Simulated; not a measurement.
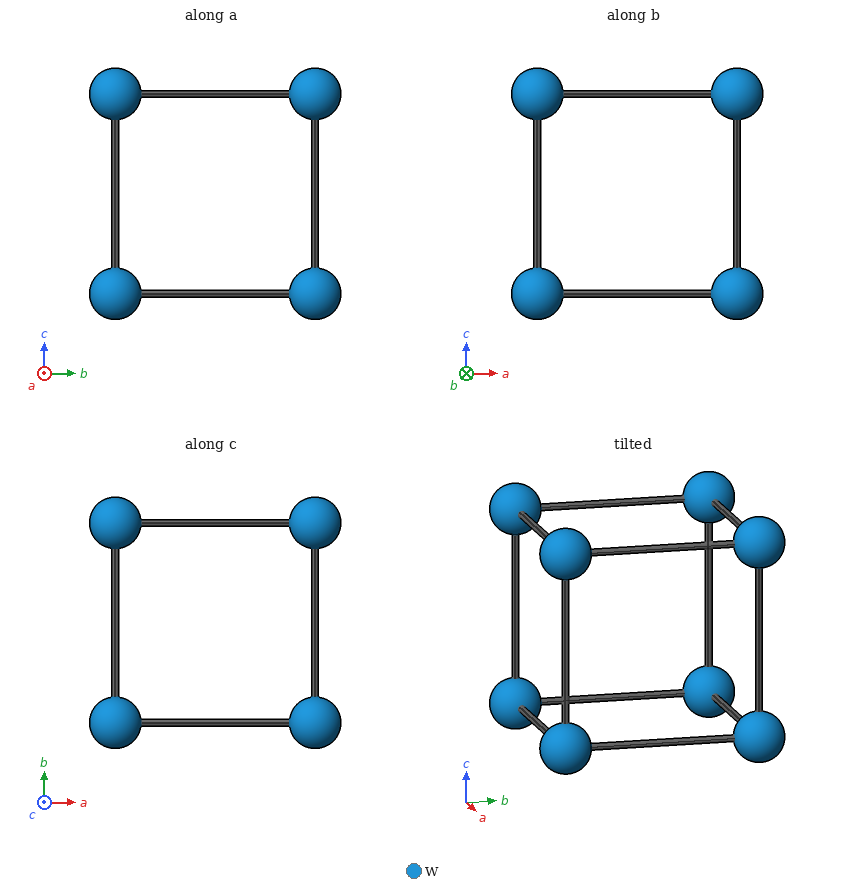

Figure: ball-and-stick view along the a axis, along the b axis, along the c axis and slightly off an axis. The parallelepiped is the conventional unit cell.

Lattice parameters: a = 2.6926 Å, b = 2.6926 Å, c = 2.6926 Å, α = 90.000°, β = 90.000°, γ = 90.000°.

> Give the structure in the form of a CIF with its space group and independent sites.

```cif
data_structure
_symmetry_space_group_name_H-M 'P m -3 m'
_symmetry_Int_Tables_number 221
_cell_length_a 2.6926
_cell_length_b 2.6926
_cell_length_c 2.6926
_cell_angle_alpha 90.000
_cell_angle_beta 90.000
_cell_angle_gamma 90.000
_cell_volume 19.52
loop_
_atom_site_label
_atom_site_type_symbol
_atom_site_symmetry_multiplicity
_atom_site_Wyckoff_symbol
_atom_site_fract_x
_atom_site_fract_y
_atom_site_fract_z
_atom_site_occupancy
W1 W 1 a 0.0000 0.0000 0.0000 1
```

Starting structure: a structure type filled with this element by a generator (whether the element takes this form wasn't checked). Earlier steps of the study may have refined or changed the cell and positions. It was the input of a calculation with the program.

At this level of theory the cell isn't at rest (stretched, at -21 GPa), so its distances can differ from those at equilibrium, the more so the softer the solid.

Cost: the run behind this needed 0.69 s on 2 threads of Intel Xeon Platinum 8559C (Emerald Rapids). The host was shared, so the time is rough. The program was a development build.
